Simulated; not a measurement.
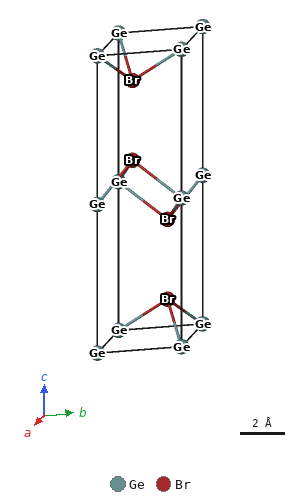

Phonons of a crystal of GeBr2 (a generated structure), at the zone centre. Style: ball-and-stick. Shown: the cell of the calculation, slightly off an axis.

All numbers below come from an electronic-structure code, DFT PBE+D3(BJ), scalar-relativistic, plane waves, PAW. Settings: plane-wave cutoff 420 eV; k-point mesh 12 × 12 × 2; occupations fixed; no spin polarisation.

Frequencies are those without the non-analytic (LO–TO) term.

List the optical modes.

Answer. The calculation's cell holds 6 atoms, so there are 15 optical modes, in 10 levels. The optical modes span 2E₂u + 2B₂u + E₁u + E₁g + E₂g + B₁g + A₁g + A₂u. The lowest is so near zero that its sign isn't certain.

```json
{"level": "1", "symmetry": "E₂u", "frequency (cm⁻¹)": "10i", "activity": "silent"}
{"level": "2", "symmetry": "B₂u", "frequency (cm⁻¹)": "34", "activity": "silent"}
{"level": "3", "symmetry": "E₂u", "frequency (cm⁻¹)": "62", "activity": "silent"}
{"level": "4", "symmetry": "E₁u", "frequency (cm⁻¹)": "64", "activity": "infrared-active"}
{"level": "5", "symmetry": "E₁g", "frequency (cm⁻¹)": "100", "activity": "Raman-active"}
{"level": "6", "symmetry": "E₂g", "frequency (cm⁻¹)": "101", "activity": "Raman-active"}
{"level": "7", "symmetry": "B₁g", "frequency (cm⁻¹)": "128", "activity": "silent"}
{"level": "8", "symmetry": "A₁g", "frequency (cm⁻¹)": "133", "activity": "Raman-active"}
{"level": "9", "symmetry": "A₂u", "frequency (cm⁻¹)": "200", "activity": "infrared-active"}
{"level": "10", "symmetry": "B₂u", "frequency (cm⁻¹)": "213", "activity": "silent"}
```

The displacement patterns (one member of each degenerate set), 6 of the levels:

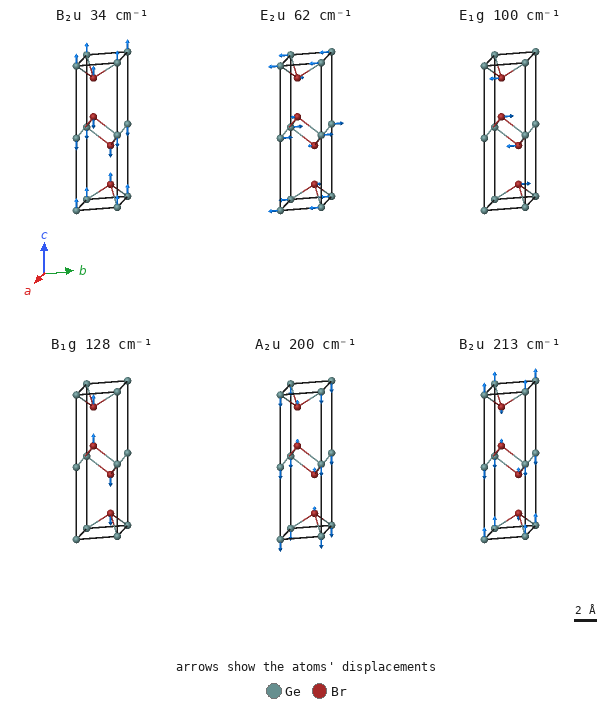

The PBE+D3(BJ) phonon run behind this took 4.4 min of wall time on 4 threads of Arm Neoverse V1, with a peak memory of 2.7 GiB. Launch command: `dft run input.yaml --threads 4 --pin off --max-ram 8192MiB --backend cpu --events-out ev --progress --plain --runs-dir out`. The host was shared, so the time is rough. The program was a development build.
